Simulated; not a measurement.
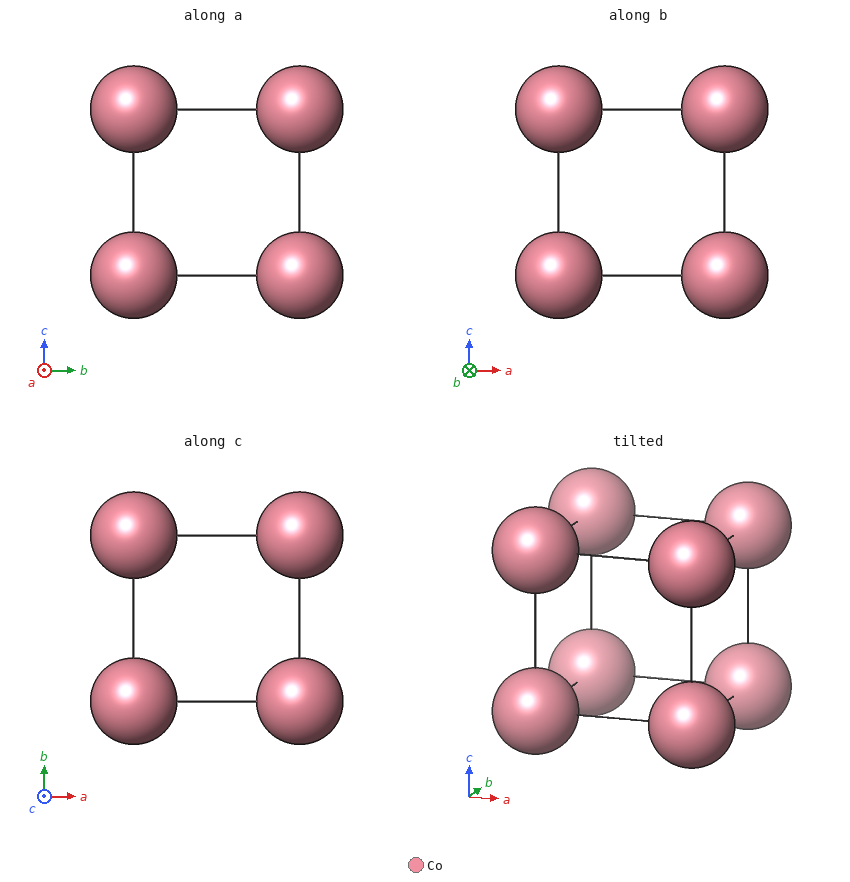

The image is a spheres-only drawing of a crystal, viewed along the a axis, along the b axis, along the c axis and slightly off an axis. The parallelepiped is the conventional unit cell.

Lattice parameters: a = 2.340 Å, b = 2.340 Å, c = 2.340 Å, α = 90.00°, β = 90.00°, γ = 90.00°. Put a along x and b in the xy plane.

Q: Write the structure as a POSCAR file.

A:
```
Co
1.0
     2.340    0.000    0.000
     0.000    2.340    0.000
     0.000    0.000    2.340
Co
1
Direct
  0.0000 0.0000 0.0000
```

The initial geometry was a structure type filled with this element by a generator (whether the element takes this form wasn't checked). What is shown is the relaxed result from DFT, PBE, plane waves (420 eV) with PAW, scalar-relativistic.

Run time: the PBE relaxation behind this needed 35 s on one thread (processor not recorded). The program was a development build.
